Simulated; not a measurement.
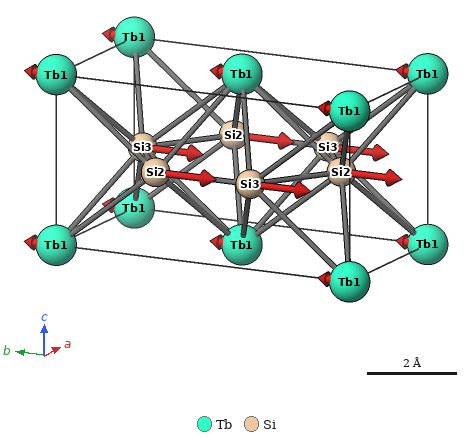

One vibrational mode of a crystal of TbSi$_{2}$ (a generated structure) at the zone centre. The red arrows give the relative displacements of the atoms. Style: ball-and-stick. Shown: the conventional cell (2 times the calculation's cell), from a free direction. Lengths and directions refer to the drawn axes.

These are results of DFT PBE, scalar-relativistic, plane waves, PAW; 4f electrons in the core of a trivalent norm-conserving potential, not measurements.

The input:
```yaml
crystal:
  lattice:
    - [1.9491546168, -3.7398167651, 0.0]
    - [1.9491546168, 3.7398167651, 0.0]
    - [0.0, 0.0, 3.9962951563]
  atoms:
    - { symbol: Tb, position: [0.0, 0.0, 0.0] }
    - { symbol: Si, position: [0.3387706778, 0.6612293222, 0.5] }
    - { symbol: Si, position: [0.6612293222, 0.3387706778, 0.5] }
basis:
  ecutwfc: 690
kpoints:
  mp_grid: { grid: [14, 14, 12] }
hamiltonian:
  xc: pbe
  pseudopotentials:
    kind: paw
    paw: { Tb: "pseudopotentials/pbe/nc/lanthanide_3plus/Tb.nc.paw" }
scf:
  occupations: { method: fermi_dirac, width: 0.15 }
output:
  eigenvalues: true
phonons:
  method: dfpt
  eigenvectors: true
```

Command:
```bash
dft run input.yaml --threads 1 --pin off --max-ram 2560MiB --backend cpu --events-out ev --progress --plain --runs-dir out
```

The frequencies depend somewhat on the k-mesh and the smearing.

Q: Give the symmetry, activity and frequency of this mode.

A: This is the B₂u mode at 15.7 meV, the lowest optical level, infrared-active by symmetry. The Si sublattice moves against the Tb sublattice, along b; the kinetic energy is shared as Si 74 %, Tb 26 %. In this calculation the crystal has no gap, so free carriers would screen its infrared response.

Cost: the PBE phonon run behind this took 8.6 min (wall time) on one thread of Arm Neoverse V2, with a peak memory of 2.1 GiB. The host was shared, so the time is rough. The program was a development build.
